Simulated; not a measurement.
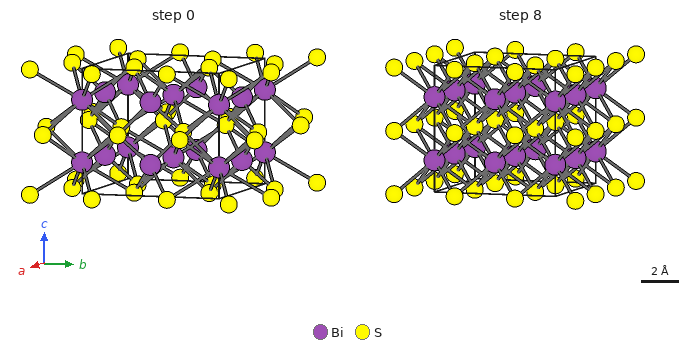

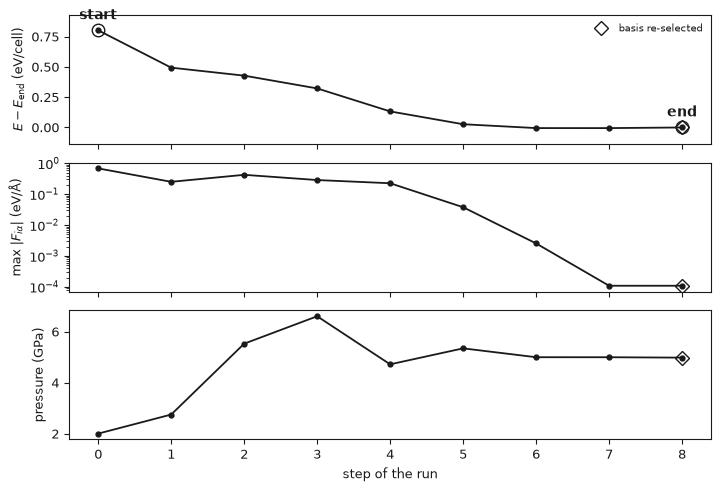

First and last geometry of a relaxation of a crystal of BiS (a generated structure, set up in I4/mcm), with the history of the run. Style: ball-and-stick. Shown: the conventional cell (2 times the calculation's cell), slightly off an axis. Lengths and directions refer to the drawn axes.

The start is a swapped structure.

Theory: DFT, PAW plane waves, PBE. (plane-wave cutoff 420 eV; k-point mesh 6 × 6 × 6; occupations fermi dirac; smearing width 0.1 eV; no spin polarisation; cell and atoms relaxed; at most 60 steps)

What do the curves and the structures tell?

It converged. After 7 accepted moves (8 points after the start) the energy has fallen by 0.803 eV per cell of the calculation. With the target pressure of 5 GPa, the enthalpy E + pV changes by −2.278 eV per cell of the calculation. The largest force component goes from 0.69 to 0.00011 eV/Å. The pressure goes from 2.01 to 4.98 GPa. The SCF was repeated once at an unchanged geometry on a basis and grid sized afresh for the cell, which shifted the energy by 5.1 meV per cell of the calculation at most. The largest moves relative to the cell, 0.71 Å, are those of S atoms. Bi stays in place. Cell: a = b 7.966 → 7.025 Å (−11.8 %), c 6.953 → 7.024 Å (+1.0 %). Volume −21.4 %. Among the contacts that change: Bi–S 4.012 → 3.042 Å, Bi–S 2.662 → 3.042 Å, Bi–S 3.405 → 3.042 Å. New near contacts form: Bi–S (4.01 → 3.04 Å). Bond angles that change, for instance: S–Bi–S 98.5° → 109.5°, Bi–S–Bi 81.5° → 70.5°, S–Bi–S 115.2° → 109.5°. The space group (tolerance 0.01 Å) goes from I4/mcm (No. 140) to Pm-3m (No. 221). The run took 2.1 min on 2 threads of Intel(R) Xeon(R) Platinum 8375C CPU @ 2.90GHz (Ice Lake), on a shared host, peak memory 0.74 GiB.
